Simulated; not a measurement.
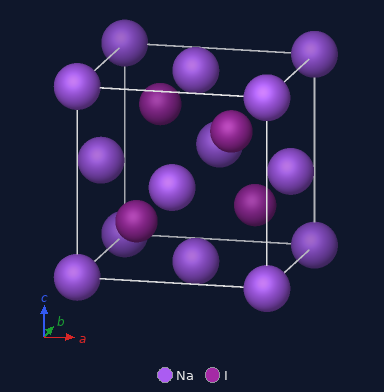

Structure drawing (spheres-only), viewed slightly off an axis. The edges of the drawn cell (a repeat of the simulation cell) are marked.

NaI, a = 7.086 Å, b = 7.086 Å, c = 7.086 Å, α = 90.00°, β = 90.00°, γ = 90.50°. Strictly the space group is Imm2 (No. 44, within 0.01 Å). It is a distorted form of a face-centred cubic structure, space group F-43m (No. 216) within 0.25 Å: zinc blende (sphalerite type). The structure was taken from a structure type filled with these elements by a generator (whether the compound takes this form wasn't checked). The cell was then strained or its atoms displaced on purpose. It went into a calculation with the program.

This one geometry was computed with an electronic-structure code (DFT, plane waves, PAW) at three levels of theory: r2SCAN, HSE06 and PBE. It was relaxed with r2SCAN and then strained.

Question: How does the band gap change with the level of theory?

Answer: PBE: a gap of 3.81 eV, direct; r2SCAN: a gap of 4.41 eV, direct; HSE06: a gap of 4.80 eV, direct.

Question: Collect the results in a table.

Answer:
| level | cutoff (eV) | k-mesh of the run's cell | gap (eV) | pressure (GPa) |
| --- | --- | --- | --- | --- |
| r2SCAN | 500 | 6×6×6 | 4.41 | 0.0 |
| HSE06 | 420 | 4×4×4 | 4.80 | 0.2 |
| PBE | 420 | 6×6×6 | 3.81 | 0.4 |

Gaps are taken on the k-mesh, the band path or extra points of each run.

Wall times with 2 atoms in the input: PBE single point, 2.2 s; r2SCAN single point, 4.5 s; HSE06 single point, 22 s. They ran on 4 threads of Arm Neoverse V2. Launch command: `dft run input.yaml --threads 4 --pin off --max-ram 3686MiB --backend cpu --events-out ev --progress --plain --runs-dir out`. The times give a sense of scale, and aren't a controlled comparison. The hosts were shared, so the times are rough. The program was a development build.
